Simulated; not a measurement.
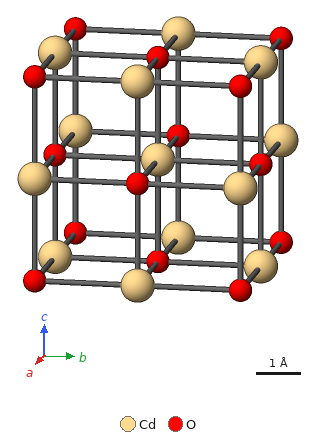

Phonons of a crystal of CdO (a generated structure), space group Fm-3m (No. 225), at the zone centre. A ball-and-stick model of the conventional cell (4 times the calculation's cell), seen slightly off an axis. Lengths and directions refer to the drawn axes.

Level of theory: DFT PBE, scalar-relativistic, plane waves, PAW. (plane-wave cutoff 420 eV; k-point mesh 20 × 20 × 20; occupations fermi dirac; smearing width 0.15 eV; no spin polarisation)

The frequencies depend somewhat on the k-mesh and the smearing.

Which optical modes does it have, at what frequencies, and is it stable there?

The calculation's cell holds 2 atoms, so there are 3 optical modes, in 1 level. The optical modes span T₁u. No level is unstable.

```
level  symmetry  frequency (cm⁻¹)         activity
    1       T₁u               228  infrared-active
```

In this calculation the crystal has no gap, so free carriers would screen its infrared response.

The modes drawn as arrows (one member of each degenerate set):

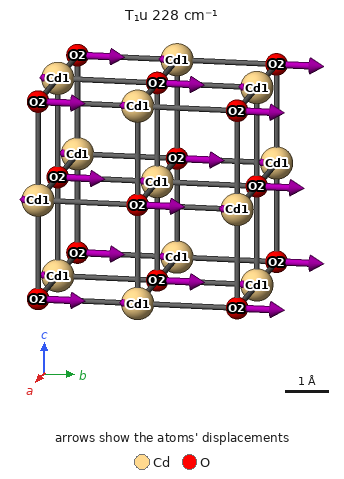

Run time: the PBE phonon run behind this took 51 s of wall time on one thread of Intel Xeon 6975P-C (Granite Rapids), with a peak memory of 1 GiB. The command was `dft run input.yaml --threads 1 --pin off --max-ram 2560MiB --backend cpu --events-out ev --progress --plain --runs-dir out`. The host was shared with other jobs. The program was a development build.
